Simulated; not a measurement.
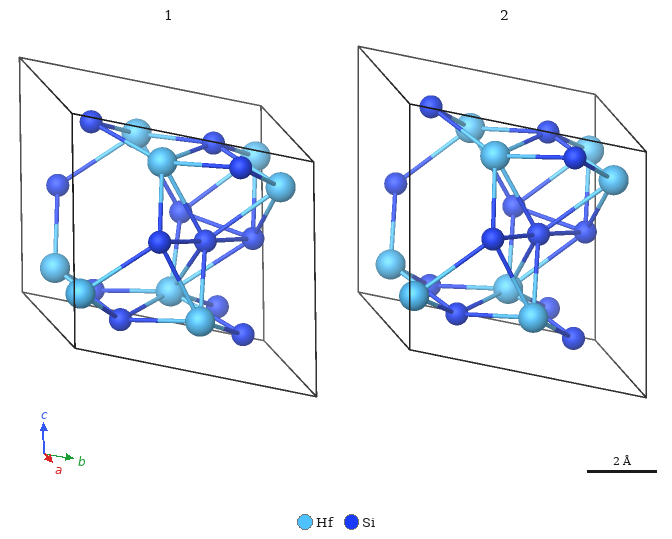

Two geometries of crystalline Hf2Si3 (a generated structure, set up in P1) (coarse preliminary run), drawn at one scale. One is the start of a relaxation, the other its converged end. The picture is a ball-and-stick view of the cell of the calculation, seen slightly off an axis.

Computed with DFT PBEsol, scalar-relativistic, plane waves, PAW. Set-up: plane-wave cutoff 420 eV; k-point mesh 2 × 2 × 2; occupations gaussian; smearing width 0.1 eV; mesh shifted by (0.5, 0.5, 0.5); no spin polarisation; cell and atoms relaxed; force threshold 0.04 eV/Å; at most 50 steps.

### Which one is relaxed?

Structure 1 is the relaxed one. Case: 4 of 16 Si atoms taken out at random. Over 5 accepted moves (8 points after the start) the energy falls by 38.7 meV per atom. The largest force component goes from 1 to 0.014 eV/Å. The pressure goes from −3.12 to −0.01 GPa. The line search rejected the trial steps at points 3, 6 of the run, counted from 0. The SCF was repeated once at an unchanged geometry on a basis and grid sized afresh for the cell, which shifted the energy by 0.1 meV per atom at most. A Si atom moves most relative to the cell: 0.19 Å along [0 −1 −2]. By element the largest moves are Si 0.19 Å, Hf 0.13 Å. Cell: a 7.272 → 7.212 Å (−0.8 %), b 7.300 → 7.436 Å (+1.9 %), c 7.401 → 7.082 Å (−4.3 %), α 104.3° → 104.9°, β 90.0° → 89.5°, γ 90.0° → 89.3°. Volume −3.6 %. Some distances before and after: Hf–Hf 3.539 → 3.258 Å, Hf–Hf 3.553 → 3.290 Å, Hf–Hf 3.529 → 3.303 Å, Hf–Hf 3.568 → 3.345 Å. Among the angles between lasting bonds that change: Hf–Si–Hf 126.1° → 120.8°, Hf–Si–Hf 123.5° → 118.8°, Hf–Si–Si 117.1° → 121.9°. The space group stays P1 (No. 1).

Limits of the set-up: the k-point mesh may be coarse for a cell with partly filled bands.

The PBEsol cell relaxation behind this (20 atoms in its input) took 53 s on 4 threads of Intel Xeon 6975P-C (Granite Rapids), with a peak memory of 1.4 GiB. Command: `dft run input.yaml --threads 4 --pin off --max-ram 9216MiB --backend cpu --events-out ev --progress --plain --runs-dir out`. The host was shared, and the program was a development build.
